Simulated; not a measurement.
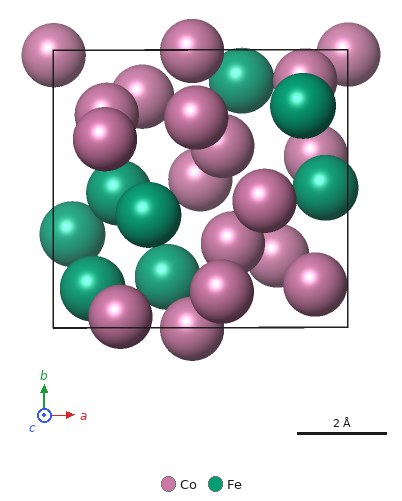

Starting frame of a dynamics run of an amorphous cell of composition FeCo2 (24 atoms in the cell). Style: spheres-only. Shown: the simulation cell, along the c axis.

All numbers below come from an electronic-structure code, DFT PBE, scalar-relativistic, plane waves, PAW.

Input
```yaml
crystal:
  lattice:
    - [6.685024, 0.006599, -0.19647]
    - [0.006599, 6.29341, 0.020057]
    - [-0.19647, 0.020057, 6.445154]
  atoms:
    - { symbol: Co, position: [0.499719178, 0.5342444979, 0.1599145767] }
    - { symbol: Co, position: [0.6101071164, 0.3033768012, 0.5505858541] }
    - { symbol: Co, position: [0.7606252171, 0.259353689, 0.2294390712] }
    - { symbol: Co, position: [0.8554714712, 0.8891728657, 0.5004758415] }
    - { symbol: Co, position: [0.3024777106, 0.8321564018, 0.302298476] }
    - { symbol: Co, position: [0.4856457868, 0.7565361006, 0.8598963196] }
    - { symbol: Co, position: [0.5726404573, 0.1296363415, 0.9090186714] }
    - { symbol: Co, position: [0.8895413074, 0.1542460117, 0.7653696108] }
    - { symbol: Co, position: [0.5740650016, 0.6543887303, 0.5116381949] }
    - { symbol: Co, position: [0.0018660828, 0.9822039377, 0.171059278] }
    - { symbol: Co, position: [0.2282615866, 0.0400154109, 0.8871209531] }
    - { symbol: Co, position: [0.1759203055, 0.6793881573, 0.00426833] }
    - { symbol: Co, position: [0.7173860741, 0.456261169, 0.8965169951] }
    - { symbol: Co, position: [0.4716799964, 0.9962848494, 0.577204577] }
    - { symbol: Co, position: [0.8919375972, 0.61674843, 0.2280428174] }
    - { symbol: Co, position: [0.1821423201, 0.7670852599, 0.6398522104] }
    - { symbol: Fe, position: [0.6401268166, 0.8889796745, 0.1940256113] }
    - { symbol: Fe, position: [0.3234213879, 0.4064672816, 0.767615945] }
    - { symbol: Fe, position: [0.9244139322, 0.5027787555, 0.5999936233] }
    - { symbol: Fe, position: [0.065680169, 0.3377520545, 0.0452080195] }
    - { symbol: Fe, position: [0.1343013114, 0.1414885519, 0.5083978748] }
    - { symbol: Fe, position: [0.2238646286, 0.4868177371, 0.3850654513] }
    - { symbol: Fe, position: [0.8481967549, 0.7977952401, 0.8709173952] }
    - { symbol: Fe, position: [0.3887743262, 0.1829897442, 0.2271780694] }
  symmetry: { detect: false }
basis:
  ecutwfc: 320
  xc_grid: 1
kpoints:
  mp_grid: { grid: [1, 1, 1], shift: [0.25, 0.25, 0.25] }
hamiltonian:
  xc: pbe
scf:
  occupations: { method: fermi_dirac, width: 0.2223 }
  lower_state_search: "off"
  convergence: { dr2_threshold: 1.0e-05 }
output:
  forces: true
  stress: true
md:
  timestep: 3.0
  n_steps: 24
  ensemble: nvt_langevin
  friction: 0.03
  temperature: 2580.0
  initial_velocities: maxwell_boltzmann
  seed: 89960
```

Launched with:
```bash
dft run input.yaml --threads 2 --pin off --max-ram 5120MiB --backend cpu --events-out ev --progress --plain --runs-dir out
```

**What does the trajectory do?**

The mean temperature in the second half is 2290 K (standard deviation 207 K). The potential energy still changes at the end, so equilibrium isn't shown. The potential energy in the second half lies on average 279 meV per atom above the first frame. The mean pressure there is 9.8 GPa. Root-mean-square distances from the starting positions over the second half, with the common drift of all atoms taken out: Fe 0.34 Å, Co 0.31 Å. The run lasts only 72 fs, too short to tell vibration from diffusion.

Along the run (each row but the first and the last is the mean over the interval that it begins):

| time (fs) | potential energy (meV/atom) | T (K) | p (GPa) |
| --- | --- | --- | --- |
| 0.0 | 0.0 | 2472 | -2.8 |
| 12.0 | 87.8 | 2171 | 1.2 |
| 24.0 | 178.4 | 2071 | 5.7 |
| 36.0 | 233.2 | 2086 | 8.0 |
| 48.0 | 269.7 | 2317 | 9.5 |
| 60.0 | 320.0 | 2402 | 11.3 |
| 72.0 | 335.0 | 2547 | 12.1 |

The paths of the atoms:

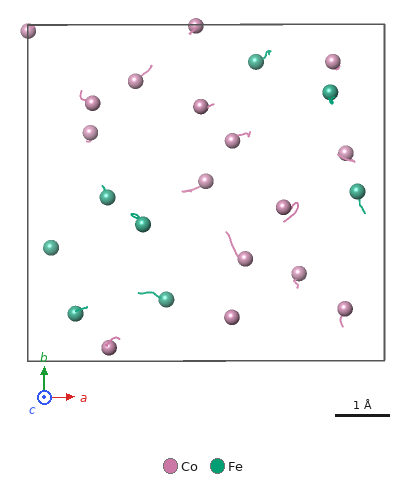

Limits of the set-up: the k-point mesh may be coarse for a cell with partly filled bands; the cutoff lies below the recommended one; the periodic images lie only 6.3 Å apart, so the values are limited by the cell's size.

Cost: 5.3 min on 2 threads of AMD EPYC (Zen 3) (shared host), peak memory 0.6 GiB.
